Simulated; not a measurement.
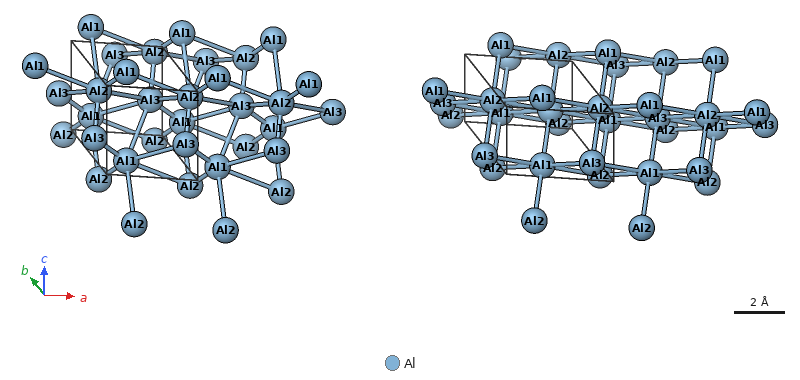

Two geometries of crystalline Al (built on the Se_154 type) (coarse preliminary run), drawn at one scale. One is the start of a relaxation, the other its converged end. Style: ball-and-stick. Shown: the cell of the calculation, repeated 2 × 1 × 1 with one cell outlined, from a free direction.

Computed with DFT PBE, scalar-relativistic, plane waves, PAW. Set-up: plane-wave cutoff 420 eV; k-point mesh 6 × 6 × 4; occupations gaussian; smearing width 0.1 eV; no spin polarisation; cell and atoms relaxed; force threshold 0.04 eV/Å; at most 70 steps.

> Which geometry has the lower energy?

The right one is the relaxed one. Case: Se type (P3_221, No. 154). After 10 accepted moves (13 points after the start) the energy has fallen by 2181 meV per atom. The largest force component goes from 11 to 0.0031 eV/Å. Pressure: 49.39 GPa at the start and −0.07 GPa at the end. The line search rejected the trial step at point 8 of the run, counted from 0. At 2 points the geometry stayed and the basis and grid were re-selected for the new cell (energy shift of 8.7 meV per atom at most each time). The largest moves relative to the cell, 0.51 Å, are those of Al1, Al2 and Al3. Al2 goes along +b. The drawn cell changes as follows: a = b 3.710 → 4.366 Å (+17.7 %), c 4.216 → 3.203 Å (−24.0 %); the volume changes by +5.2 %. Some distances before and after: Al1–Al2 1.980 → 2.737 Å, Al1–Al2 (another image) 2.953 → 2.738 Å. Among the angles between lasting bonds that change: Al2–Al1–Al3 104.8° → 74.2°, Al2–Al1–Al2 77.8° → 105.8°, Al2–Al1–Al3 99.9° → 74.2°. The space group (tolerance 0.01 Å) goes from P3_221 (No. 154) to R-3m (No. 166). The run took about 10 core-seconds on a shared host.

Limits of the set-up: the k-point mesh is coarse for a cell with partly filled bands.
